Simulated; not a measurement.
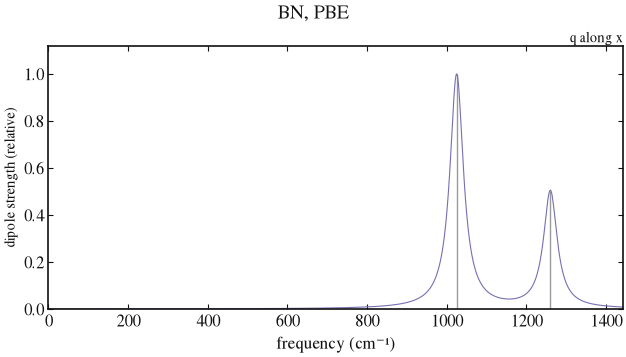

Caption: Polar optical modes, transverse and longitudinal, approaching the zone centre along x for BN, space group F-43m (No. 216) (cell built by us, not taken from a database). Lines are broadened by Lorentzians of 41 cm⁻¹ full width; the spectrum is scaled to its strongest line.

The transverse (TO, twofold) lines lie at 1025.0 and the longitudinal (LO) ones at 1260.2 cm⁻¹, the same along x, y and z by the cubic symmetry.

How it was computed, with an electronic-structure code: optical phonons of an insulator on the approach to the zone centre along x, y and z with the field of polar modes, imaginary frequencies are negative; plane waves with PAW datasets. Level: PBE, no spin polarisation.

- wave cutoff: 420 eV
- k mesh: 8×8×8
- occupations: fixed
- pressure: −0.5 GPa

Starting cell:
```xyz
2
Lattice="0.0000 1.8131 1.8131 1.8131 0.0000 1.8131 1.8131 1.8131 0.0000" Properties=species:S:1:pos:R:3 pbc="T T T"
B     0.0000    0.0000    0.0000
N     0.9065    0.9065    0.9065
```

Limits of the calculation: coarse k mesh.

Timing: the PBE phonon run behind this needed 3.2 s of wall time on 4 threads of Intel Xeon Platinum 8488C (Sapphire Rapids), with a peak memory of 0.43 GiB. The host was shared, so the time is rough. The program was a development build.
